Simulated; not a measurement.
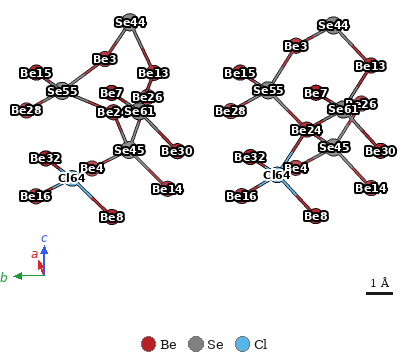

Two geometries of a defect cell of composition Be₃₂Se₃₁Cl (cell charge −1), drawn at one scale. One is the start of a relaxation, the other its converged end. A ball-and-stick model of the atoms within 4.2 Å of the atom that moves most (axes of the cell of the calculation (origin shifted)), seen from a free direction.

Computed with an electronic-structure code, DFT, PBEsol, PAW, plane waves. (plane-wave cutoff 420 eV; k-point mesh 1 × 1 × 1; mesh shifted by (0.25, 0.25, 0.25); no spin polarisation; atoms relaxed in a fixed cell; force threshold 0.03 eV/Å; at most 80 steps)

> Which of the two is the end point?

The left one is the relaxed one. The atom that moves furthest is Be24 (0.88 Å along [1 −1 1]). By element the largest moves are Be 0.88 Å, Cl 0.16 Å, Se 0.13 Å. The cell stays as it was. Some distances before and after: Be24–Cl64 2.275 → 3.308 Å, Be28–Se55 2.265 → 2.191 Å, Be24–Se45 2.238 → 2.168 Å, Be3–Se55 2.254 → 2.202 Å. Near contacts open, among them: Be24–Cl64 (2.27 → 3.31 Å). Among the angles between lasting bonds that change: Be13–Se61–Be24 108.5° → 61.7°, Be24–Se45–Be26 108.2° → 61.7°, Be3–Se55–Be24 107.5° → 62.6°. The energy falls by 1.172 eV per cell of the calculation in 17 geometry steps. Largest force component: 0.72 eV/Å at the start, 0.011 eV/Å at the end.

Limits of the set-up: the cell is charged, on a uniform background, and energies carry no finite-size correction.

Run time: the PBEsol relaxation behind this (64 atoms in its input) needed 12 s (wall time) on one NVIDIA GB200 GPU, with 8 threads of Arm Neoverse V2. The command was `dft run in.yaml --threads 8 --pin off --max-ram 118750MiB --runs-dir r --events-out ev --progress --plain --backend cuda --devices 0, --max-vram 170GiB`. The host was shared with other jobs. The program was a development build.
